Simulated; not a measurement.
# ZrS$_{2}$: one change and its effect

System: ZrS$_{2}$ (R3m, 3 atoms in the cell).
Method of run A: DFT, PBE, plane waves, PAW, no spin polarisation.

The structure was built on a prototype by a generator. The geometry comes from this level: r2scan-rvv10 (a point of a series of strains). Text and figures count atoms from 1; the logs count them from 0 in places.

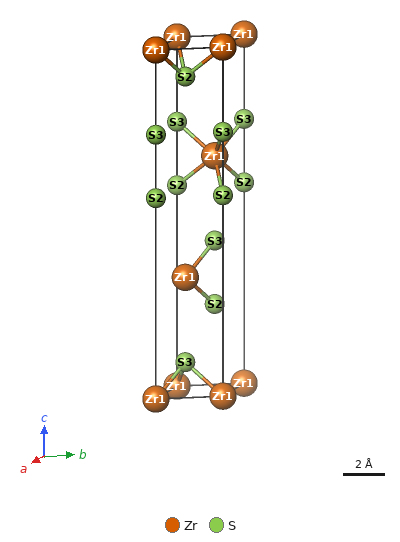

Figure 1. The input geometry (ball-and-stick view of the cell 3 times as large as that of the calculation, set on its symmetry axes, seen slightly off an axis; atoms are numbered from 1 in the order of the input).

### The input, run A
```yaml
crystal:
  lattice:
    - [1.693260945, 0.9776046624, 5.864150288]
    - [-1.693260945, 0.9776046624, 5.864150288]
    - [0.0, -1.9552093248, 5.864150288]
  atoms:
    - { symbol: Zr, position: [-0.0002811716, -0.0002811716, -0.0002811716] }
    - { symbol: S, position: [0.4243654331, 0.4243654331, 0.4243654331] }
    - { symbol: S, position: [0.2425824051, 0.2425824051, 0.2425824051] }
kpoints:
  mp_grid: { grid: [8, 8, 8] }
  band_path:
    path:
      - [0.0, 0.0, 0.0]
      - [-0.5, -0.5, -0.5]
      - [-0.5, -0.1851945192, -0.8148054808]
      - [-0.1851945192, 0.1851945192, -0.5]
      - [0.0, 0.0, -0.5]
      - [0.0, 0.3425972596, -0.3425972596]
      - [-0.3425972596, 0.0, -0.6574027404]
      - [-0.5, 0.0, -0.5]
      - [0.0, 0.0, -0.35]
      - [0.242187, 0.242188, -0.427083]
    npoints: 1
hamiltonian:
  xc: pbe
scf:
  occupations: { method: fermi_dirac, width: 0.02 }
  n_extra_bands: 4
output:
  forces: true
  stress: true
  eigenvalues: true
```

Launched with:
```bash
dft run input.yaml --threads 4 --pin off --max-ram 4608MiB --backend cpu --events-out ev --progress --plain --runs-dir out
```

Hardware: 4 threads of Arm Neoverse V1, 24 GiB of memory available, shared host.

### Output, shortened to warnings, some set-up lines, iterations and results (run A)
```
Basis set: ecut = 420 eV, 1129 PW (Γ), FFT grids on a1−a3, a2−a3, a3, exchange–correlation on 48×48×90 points (8 copies of the dense FFT grid, shifted against one another)
Symmetry: 6 space group operations
k-points: 65 of 512 (time reversal used)
Initial density: superposition of atomic densities (neutral atoms: chi_scale 0, normalization atom), corrected by the library's trained network
[...]
SCF iter   1: F=—  HF=-5991.716687 eV  |F-HF|=—  |Δ(HF+E_count)|=         —  Δρ=6.31e-3  dr2=4.01e-2  ethr=1.77e-3  ⟨swp⟩=6.1  Hψ=5983  notcnv=0
SCF iter   2: F=—  HF=-5991.712468 eV  |F-HF|=—  |Δ(HF+E_count)|=   4.22e-3  Δρ=2.56e-3  dr2=2.87e-3  ethr=1.67e-4  ⟨swp⟩=2.0  Hψ=1803  notcnv=0
SCF iter   3: F=—  HF=-5991.713630 eV  |F-HF|=—  |Δ(HF+E_count)|=   1.16e-3  Δρ=9.72e-4  dr2=1.20e-3  ethr=1.20e-5  ⟨swp⟩=2.1  Hψ=1817  notcnv=0
SCF iter   4: F=—  HF=-5991.713586 eV  |F-HF|=—  |Δ(HF+E_count)|=   4.48e-5  Δρ=4.04e-4  dr2=4.53e-5  ethr=5.01e-6  ⟨swp⟩=2.0  Hψ=1422  notcnv=0
SCF iter   5: F=—  HF=-5991.713635 eV  |F-HF|=—  |Δ(HF+E_count)|=   4.92e-5  Δρ=4.71e-5  dr2=6.12e-7  ethr=1.89e-7  ⟨swp⟩=2.1  Hψ=1512  notcnv=0
SCF iter   6: F=-5991.713636 eV  HF=-5991.713636 eV  |F-HF|=2.31e-8  |Δ(HF+E_count)|=   1.11e-6  Δρ=8.61e-6  dr2=2.54e-8  ethr=4.17e-10  ⟨swp⟩=6.1  Hψ=4953  notcnv=0
SCF 1 converged in 6 iterations: F = -5991.713636 eV  dr2 = 2.54e-8
NSCF: frozen V_eff on 10 k-points
SCF converged after 6 iterations
Free energy (F): -5991.713636 eV
Harris-Foulkes:  -5991.713636 eV  (|F-HF|=2.31e-8)
Internal energy: -5991.713073 eV  (E = F + TS)
E sigma→0 (E₀):  -5991.713355 eV
Entropy (-TS):   -0.000563 eV (-0.188 meV/atom)
Fermi energy:    9.608554 eV
--- Per-component energies (eV) ---
  E_band       = -111.998980
  E_kinetic    = 553.473283
  E_local      = -1136.119284  (includes V_loc(G=0)·N_el)
  E_nonlocal   = 135.856099
  E_hartree    = 397.322233
  E_xc         = -359.069360
  E_vxc        = -370.011178  (∫ρ·V_xc dr)
  E_paw        = -4154.370321  (= ΣΔE_a)
  E_vpaw       = -89.840827  (= ΣTr[D̂ρ^β])
  E_aug_tail   = 0.000027  (compensation charges beyond the density's cutoff)
  E_ewald      = -1428.805750
  E_smearing   = -0.000563  (= −TS)
  E_closure    = 0.000000  (closes the sum)
  Σ components = -5991.713636   (vs F -5991.713636, Δ=0.00e0)
--- Forces (eV/Å), atoms counted from 1 ---
  atom   1  Zr     0.00000000    -0.00000000    -0.01750353
  atom   2  S      0.00000000     0.00000000     0.13927564
  atom   3  S      0.00000000    -0.00000000    -0.12185188
  max |Σ_I F_I| component: 7.98e-5 eV/Å
--- Stress (GPa, compression-positive) ---
       13.933539       0.000000      -0.000000
        0.000000      13.933539      -0.000000
       -0.000000      -0.000000       7.243079
  P = ⅓ Tr σ = 11.7034 GPa (117.034 kbar)
```

Run B used a changed input.

### The two runs side by side

| quantity | run A | run B |
| --- | --- | --- |
| outcome | converged | converged |
| free energy per atom (eV) | −1997.2379 | −2003.6783 |
| gap on the mesh (eV) | 0.00 | 0.11 |
| pressure (GPa) | 11.70 | 11.91 |
| largest force (eV/Å) | 0.139 | 0.051 |
| SCF iterations | 6 | 8 |
| irreducible k-points | 65 | 65 |
| plane waves at Γ | 1129 | 1479 |
| wall time (shared host) | 2 s | 5.7 s |

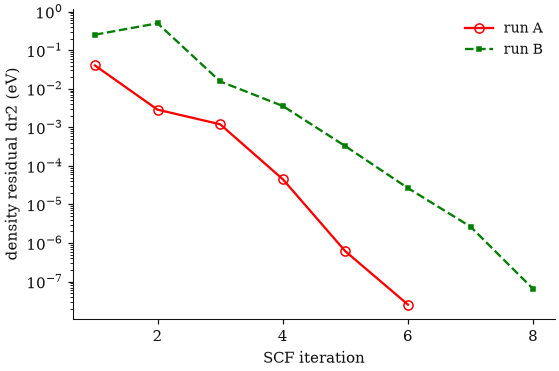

Figure 2. Convergence of the two runs: density residual dr2 against the SCF iteration. Run A takes 6 iterations in all, and run B takes 8.

What was changed in the input?

The change (lines with − go, lines with + come):
```diff
-  xc: pbe
+  xc: r2scan
```

The total energies belong to different methods, so their difference says nothing on which is more stable or more accurate. A gap of 0.11 eV opens on the mesh, where run A has none. The pressure goes from 11.70 to 11.91 GPa. The largest force goes from 0.139 to 0.051 eV/Å. The functional changes from PBE to r2SCAN. The SCF takes 8 iterations against 6. The default cutoff goes from 420 to 500 eV with the change. The plane waves at Γ go from 1129 to 1479.

### Output, shortened to warnings, some set-up lines, iterations and results (run B)
```
Basis set: ecut = 500 eV, 1479 PW (Γ), FFT grids on a1−a3, a2−a3, a3, exchange–correlation on 100×100×192 points (64 copies of the dense FFT grid, shifted against one another)
Symmetry: 6 space group operations
k-points: 65 of 512 (time reversal used)
Initial density: superposition of atomic densities (neutral atoms: chi_scale 0, normalization atom), corrected by the library's trained network
[...]
SCF iter   1: F=—  HF=-6011.006059 eV  |F-HF|=—  |Δ(HF+E_count)|=         —  Δρ=1.30e-2  dr2=2.52e-1  dr2_τ=4.70e-2  ethr=1.77e-3  ⟨swp⟩=6.0  Hψ=6230  notcnv=0
SCF iter   2: F=—  HF=-6011.115676 eV  |F-HF|=—  |Δ(HF+E_count)|=   1.10e-1  Δρ=1.52e-2  dr2=4.98e-1  dr2_τ=2.67e-2  ethr=1.05e-3  ⟨swp⟩=4.0  Hψ=2734  notcnv=0
SCF iter   3: F=—  HF=-6011.034879 eV  |F-HF|=—  |Δ(HF+E_count)|=   8.08e-2  Δρ=4.94e-3  dr2=1.55e-2  dr2_τ=2.81e-4  ethr=1.05e-3  ⟨swp⟩=2.2  Hψ=1613  notcnv=0
SCF iter   4: F=—  HF=-6011.035342 eV  |F-HF|=—  |Δ(HF+E_count)|=   4.63e-4  Δρ=1.49e-3  dr2=3.58e-3  dr2_τ=8.35e-5  ethr=6.47e-5  ⟨swp⟩=2.1  Hψ=1714  notcnv=0
SCF iter   5: F=—  HF=-6011.034838 eV  |F-HF|=—  |Δ(HF+E_count)|=   5.04e-4  Δρ=4.91e-4  dr2=3.25e-4  dr2_τ=1.53e-5  ethr=1.49e-5  ⟨swp⟩=2.0  Hψ=1574  notcnv=0
SCF iter   6: F=—  HF=-6011.034787 eV  |F-HF|=—  |Δ(HF+E_count)|=   5.14e-5  Δρ=2.12e-4  dr2=2.66e-5  dr2_τ=1.63e-6  ethr=1.35e-6  ⟨swp⟩=2.0  Hψ=1443  notcnv=0
SCF iter   7: F=—  HF=-6011.034794 eV  |F-HF|=—  |Δ(HF+E_count)|=   7.00e-6  Δρ=6.38e-5  dr2=2.66e-6  dr2_τ=1.19e-7  ethr=1.11e-7  ⟨swp⟩=2.5  Hψ=1647  notcnv=0
SCF iter   8: F=-6011.034795 eV  HF=-6011.034795 eV  |F-HF|=9.39e-8  |Δ(HF+E_count)|=   7.34e-7  Δρ=1.46e-5  dr2=6.45e-8  dr2_τ=3.63e-9  ethr=4.17e-10  ⟨swp⟩=4.0  Hψ=4895  …
SCF 1 converged in 8 iterations: F = -6011.034795 eV  dr2 = 6.45e-8
NSCF: frozen V_eff on 10 k-points
SCF converged after 8 iterations
Free energy (F): -6011.034795 eV
Harris-Foulkes:  -6011.034795 eV  (|F-HF|=9.39e-8)
Internal energy: -6011.034619 eV  (E = F + TS)
E sigma→0 (E₀):  -6011.034707 eV
Entropy (-TS):   -0.000175 eV (-0.058 meV/atom)
Fermi energy:    9.687375 eV
--- Per-component energies (eV) ---
  E_band       = -128.159153
  E_kinetic    = 552.748619
  E_local      = -1132.625241  (includes V_loc(G=0)·N_el)
  E_nonlocal   = 135.004095
  E_hartree    = 395.168470
  E_xc         = -342.517768
  E_vxc        = -404.294151  (∫ρ·V_xc dr)
  E_paw        = -4189.622780  (= ΣΔE_a)
  E_vpaw       = -90.505704  (= ΣTr[D̂ρ^β])
  E_aug_tail   = 0.000011  (compensation charges beyond the density's cutoff)
  E_vtau       = 21.179882  (kinetic-family band-sum trace: ∫τ·v_τ [+ j·A + Jᵃ·Aᵃ] dr)
  E_ewald      = -1428.805750
  E_core_change = -0.384275  (= ΣΔE_core)
  E_smearing   = -0.000175  (= −TS)
  E_closure    = 0.000000  (closes the sum)
  Σ components = -6011.034795   (vs F -6011.034795, Δ=0.00e0)
--- Forces (eV/Å), atoms counted from 1 ---
  atom   1  Zr     0.00000000    -0.00000000     0.00440792
  atom   2  S      0.00000000    -0.00000000    -0.05109004
  atom   3  S     -0.00000000    -0.00000000     0.04666231
  max |Σ_I F_I| component: 1.98e-5 eV/Å
--- Stress (GPa, compression-positive) ---
       14.802522       0.000000       0.000000
        0.000000      14.802522      -0.000000
       -0.000000      -0.000000       6.136735
  P = ⅓ Tr σ = 11.9139 GPa (119.139 kbar)
```

For run A: The cell is under a pressure of 11.7 GPa at this level, so it is not at its volume of zero pressure.
